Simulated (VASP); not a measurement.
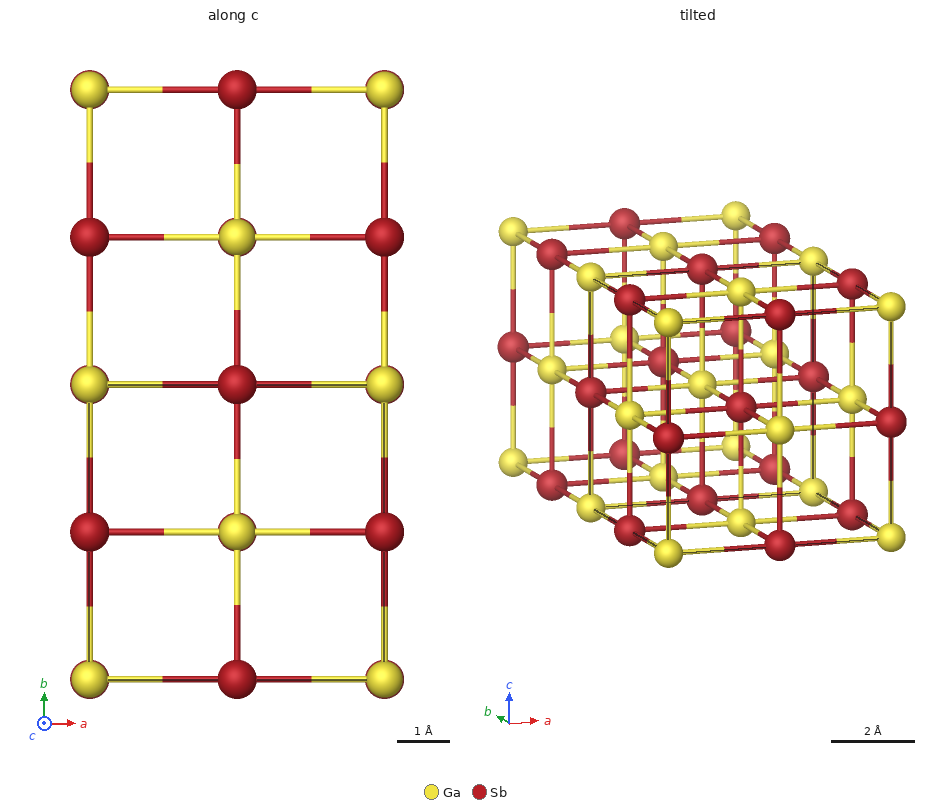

Crystal structure, ball-and-stick style, seen along the c axis and slightly off an axis. 1×2×1 cells are drawn; the solid outline is the conventional unit cell.

GaSb, space group Fm-3m (No. 225), a = 5.75 Å, b = 5.75 Å, c = 5.75 Å, α = 90.00°, β = 90.00°, γ = 90.00°.

Run with VASP, DFT, PBE, plane waves, PAW and these settings: 520 eV cutoff, k-points about 0.24 Å⁻¹ apart, Fermi-Dirac smearing of 0.02 eV.

Question: What is the band gap, if any?

Answer: No gap: in this calculation bands cross the Fermi level.

Question: What is the computed pressure?

Answer: The computed pressure is 1.7 GPa (compressed: it would expand).

The starting point was a structure type filled with these elements by a generator (whether the compound takes this form wasn't checked). Earlier steps of the study, as a rule a relaxation of our own, may have changed the cell and positions, so they can lie some per cent off the listed ones. It was the input of a calculation with VASP.

The PBE single point behind this (2 atoms in its input) took 21 s on one MPI rank of Intel Xeon Platinum 8488C. Command: `mpirun -np 1 vasp_std`. The host was shared, so the time is rough.
